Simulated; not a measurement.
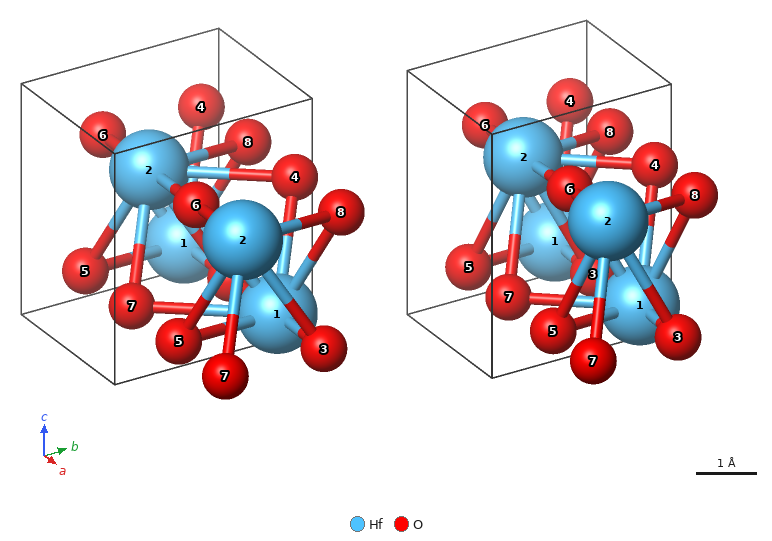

Two geometries of a crystal of HfO3 (built on the Ni3Sn (D0_19)_194 type) (coarse preliminary run), drawn at one scale. One is the start of a relaxation, the other its converged end. The picture is a ball-and-stick view of the cell of the calculation, repeated 2 × 1 × 1 with one cell outlined, seen slightly off an axis.

The calculation used DFT PBE, scalar-relativistic, plane waves, PAW. Settings: plane-wave cutoff 420 eV; k-point mesh 6 × 6 × 4; occupations gaussian; smearing width 0.1 eV; no spin polarisation; cell and atoms relaxed; force threshold 0.04 eV/Å; at most 70 steps.

> Which one is relaxed?

The right one is the relaxed one. Case: Ni3Sn (D0_19) type (P6_3/mmc, No. 194). Over 6 accepted moves (8 points after the start) the energy falls by 2.616 eV per cell of the calculation. Largest force component: 2.3 eV/Å at the start, 0.007 eV/Å at the end. Pressure: −25.13 GPa at the start and 0.04 GPa at the end. The SCF was repeated twice at an unchanged geometry on a basis and grid sized afresh for the cell, which shifted the energy by 8.5 meV per cell of the calculation at most. The largest moves relative to the cell, 0.069 Å, are those of O3, O4, O5, O6, O7 and O8. O3 goes along [−1 −2 0]. Hf stays in place. The volume changes by −13.0 %, with a = b 4.976 → 4.516 Å (−9.2 %), c 3.994 → 4.218 Å (+5.6 %). Near-neighbour distances that change, for instance: Hf1–O3 2.488 → 2.259 Å, Hf1–Hf2 3.498 → 3.354 Å, Hf1–O4 2.458 → 2.443 Å. Bond angles that change, for instance: Hf2–O7–Hf2 108.7° → 119.4°, Hf1–O7–Hf1 179.9° → 176.4°. The space group stays P6_3/mmc (No. 194). Cost: 59 s on 1 thread of Arm Neoverse V1 (shared host), peak memory 0.39 GiB.

Limits of the set-up: the k-point mesh may be coarse for a cell with partly filled bands.
